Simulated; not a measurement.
**In3Sb2As: density, localisation and related maps**

```xyz
12
Lattice="4.5348 0.0000 0.0000 0.0000 13.5999 0.0000 0.0000 0.0000 6.3976" Properties=species:S:1:pos:R:3 pbc="T T T"
As    0.0000    0.0000    0.0150
As    2.2674    6.7999    3.2138
In    2.2674    0.0000    1.4714
In    0.0000    6.7999    4.6702
Sb    2.2674   11.3465    3.1898
Sb    0.0000    4.5466    6.3886
In    2.2674    4.6483    1.6648
In    0.0000   11.4483    4.8636
Sb    2.2674    2.2534    3.1898
Sb    0.0000    9.0533    6.3886
In    2.2674    8.9516    1.6648
In    0.0000    2.1516    4.8636
```

Space group Imm2; started from the ordered alloy on zincblende lattice prototype, which need not be the ambient phase.

The calculation used an electronic-structure code, DFT, r2SCAN, plane waves, PAW.

The density is the valence pseudo-density of a PAW calculation; it isn't the true density close to the nuclei.

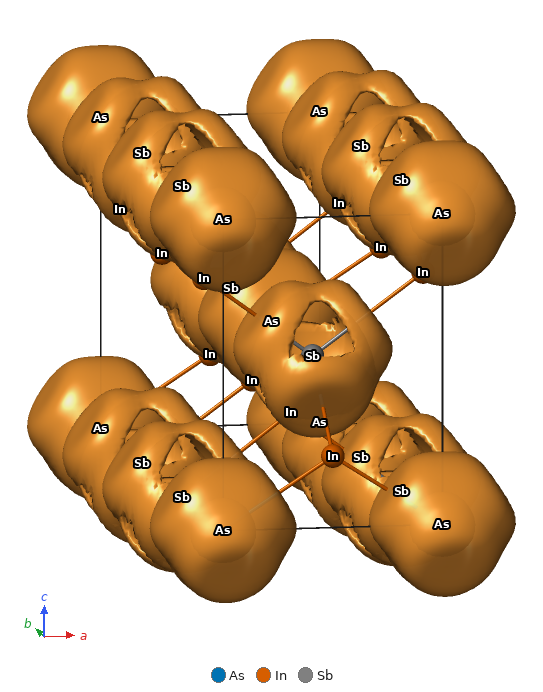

Figure 1. Isosurface of the ELF at 0.55 (orange), seen slightly off an axis. Core shells and regions of very low density are left out. Sticks mark near contacts.

Q: What do the ELF domains correspond to?

A: At this value the surface marks out two regions on As in which the atom's valence shell and bonds are merged and four regions wrapped around Sb (the valence shell of each), counted in one cell of 12 atoms. Regions shared between cells count once. Along the contacts the grid gives the following. In–As (2.65 Å): the ELF peaks at about 0.75 between the atoms, as expected for a shared electron pair. In–Sb (2.82 Å): the ELF peaks at about 0.70 between the atoms.

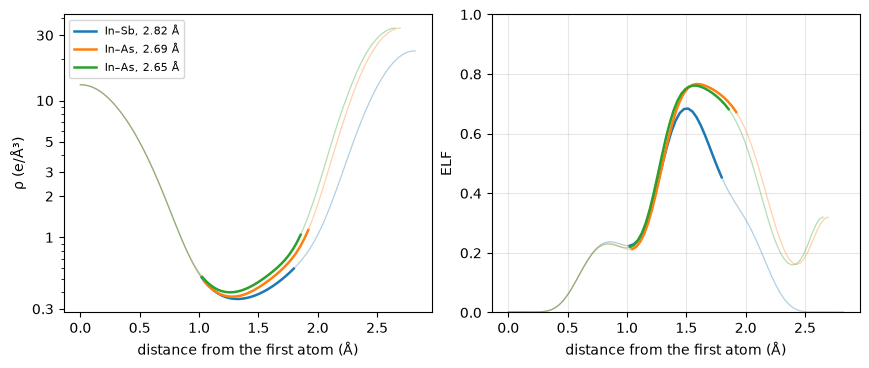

Figure 2. Valence pseudo-density and ELF along straight lines between neighbouring atoms. Thin, pale parts lie inside the atomic spheres.

Q: What can be read from the curves?

A: In–Sb (2.82 Å): the density is about 0.36 e/Å³ at the midpoint; the ELF peaks at about 0.70 between the atoms.
In–As (2.69 Å): ρ at the midpoint is about 0.37 e/Å³; the ELF peaks at about 0.75 between the atoms: a covalent bond.
In–As (2.65 Å): ρ is about 0.4 e/Å³ halfway; the ELF peaks at about 0.75 between the atoms: a covalent bond.

The r2SCAN relaxation behind this (6 atoms in its input) took 2.2 min of wall time on 4 threads of Arm Neoverse V2, with a peak memory of 1.1 GiB. The command was `dft run input.yaml --threads 4 --pin off --max-ram 6451MiB --backend cpu --events-out ev --progress --plain --runs-dir out`. The host was shared with other jobs. The program was a development build.
